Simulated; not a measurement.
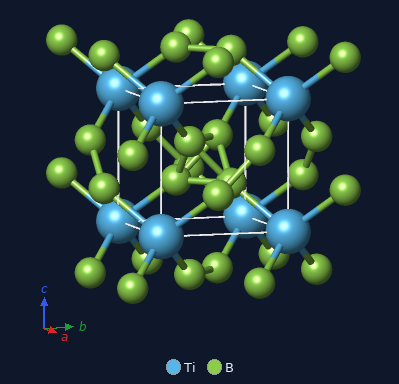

The figure gives a ball-and-stick picture of the atoms, viewed slightly off an axis. One conventional unit cell is framed, with atoms on its boundary repeated. Neighbours across the faces are drawn wherever a bond reaches them. Cell: a = 3.75 Å, b = 3.75 Å, c = 3.75 Å, α = 90.00°, β = 90.00°, γ = 90.00°.

The model was built from a structure type filled with these elements by a generator (whether the compound takes this form wasn't checked). Earlier steps of the study may have refined or changed the cell and positions. An electronic-structure calculation with the program was run on it.

### Characterise what is shown.

The formula is TiB4. Space group: P-43m (No. 215). Lattice: primitive cubic. With Z = 1, the cell contains 1 Ti, 4 B. About every Ti there are four B in a tetrahedral arrangement at about 2.2 Å. About every B there are three B and one Ti (about 1.7 Å to B, 2.2 Å to Ti). The bonds build a three-dimensional framework.

Run with DFT PBE, scalar-relativistic, plane waves, PAW and these settings: a basis cut at 420 eV, a 10×10×10 mesh of k-points, Gaussian smearing of 0.1 eV, no spin polarisation.

### How large a gap does the method give, if there is one?

No gap: in this calculation bands cross the Fermi level.

### How are the electrons shared out in a Bader analysis?

Ti +1.52 e; B -0.38 e.

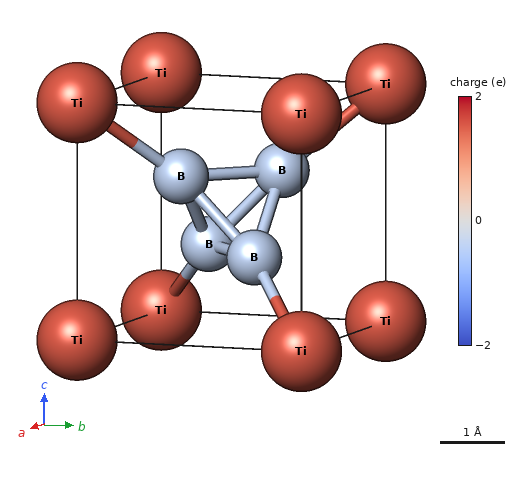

The atoms coloured by those charges. The run's cell of 5 atoms is drawn.

### Has the structure come to rest?

Yes. All forces vanish to within 0.01 eV/Å. The pressure is 0.0 GPa, close to zero.

Cost: the PBE single point behind this (5 atoms in its input) took 57 s on one thread of Arm Neoverse V1, with a peak memory of 0.36 GiB. The command was `dft run input.yaml --threads 1 --pin off --max-ram 2560MiB --backend cpu --events-out ev --progress --plain --runs-dir out`. The host was shared, and the program was a development build.
